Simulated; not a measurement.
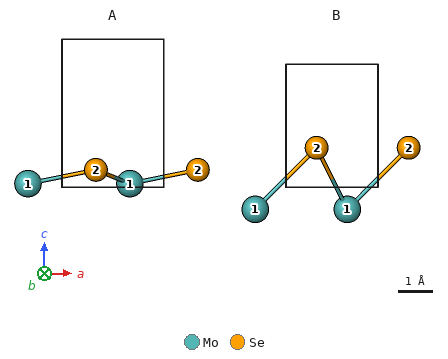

Two geometries of solid MoSe (a generated structure, set up in P3m1), drawn at one scale. One is the start of a relaxation, the other its converged end. Style: ball-and-stick. Shown: the cell of the calculation, along the b axis.

All numbers below come from an electronic-structure code, Kohn-Sham DFT of a periodic cell, PBEsol with D3(BJ), built-in PAW. Set-up: plane-wave cutoff 420 eV; k-point mesh 9 × 9 × 6; occupations fermi-dirac; smearing width 0.05 eV; no spin polarisation; cell and atoms relaxed; force threshold 0.01 eV/Å; at most 40 steps.

Which one is relaxed?

Structure B is the relaxed one. The run lets cell and atoms move. After 15 accepted moves (16 points after the start) the energy has fallen by 6.482 eV per cell of the calculation. Largest force component: 5.9 eV/Å at the start, under 0.0001 eV/Å at the end. The pressure goes from 61.39 to −0.04 GPa. The SCF was repeated once at an unchanged geometry on a basis and grid sized afresh for the cell, which shifted the energy by 1.5 meV per cell of the calculation at most. The largest moves relative to the cell, 0.74 Å, are those of Mo1 and Se2. Mo1 goes along −c. By element the largest moves are Mo 0.74 Å, Se 0.74 Å. The drawn cell changes as follows: a = b 3.471 → 3.134 Å (−9.7 %), c 4.373 → 3.632 Å (−16.9 %); the volume changes by −32.3 %. Some distances before and after: Mo1–Se2 4.444 → 2.564 Å, Mo1–Se2 (another image) 2.045 → 2.564 Å, Se2–Se2 3.471 → 3.134 Å. New near contacts form: Mo1–Se2 (4.44 → 2.56 Å). Bond angles that change, for instance: Mo1–Se2–Mo1 116.1° → 75.4°, Se2–Mo1–Se2 116.1° → 75.4°. The space group (tolerance 0.01 Å) goes from P3m1 (No. 156) to P-6m2 (No. 187). The run took 89 s on 2 threads of Intel(R) Xeon(R) Processor @ 2.50GHz (Skylake/Cascade Lake), on a shared host, peak memory 0.42 GiB.
